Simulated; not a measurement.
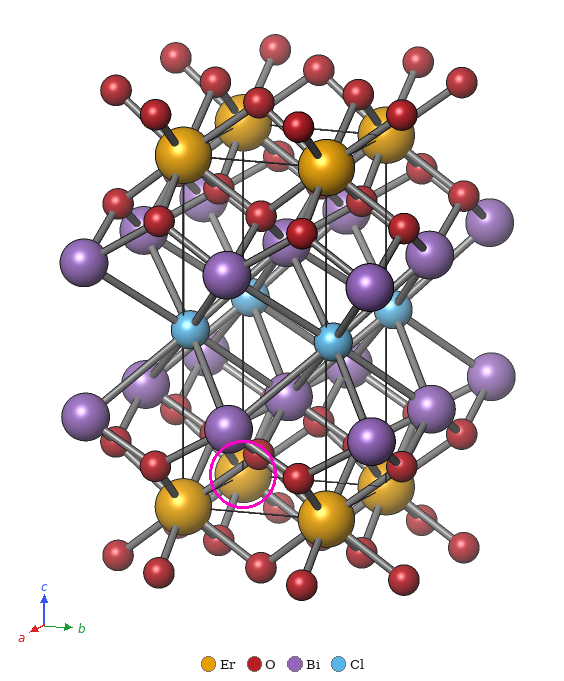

Ball-and-stick drawing of the structure, looking slightly off an axis. The frame is the unit cell; atoms at its boundary are shown with their periodic copies. Bonded atoms from the next cells complete the picture.

Lattice: a = 3.944 Å, b = 3.852 Å, c = 8.938 Å, α = 89.61°, β = 90.04°, γ = 89.10°.

The composition is ErBi₂ClO₄.

**What are the neighbours of Cl?**

Each Cl has eight Bi in a distorted cubic arrangement at about 3.3 to 3.5 Å.

**Describe the bonded network.**

The bonds build a three-dimensional framework.

Provenance: a known structure type with the cell strained and the atoms shaken on purpose; not relaxed. It went into a calculation with the program.

Run time: the run behind this (8 atoms in its input) took 12 min (wall time) on one thread (processor not recorded). The program was a development build.
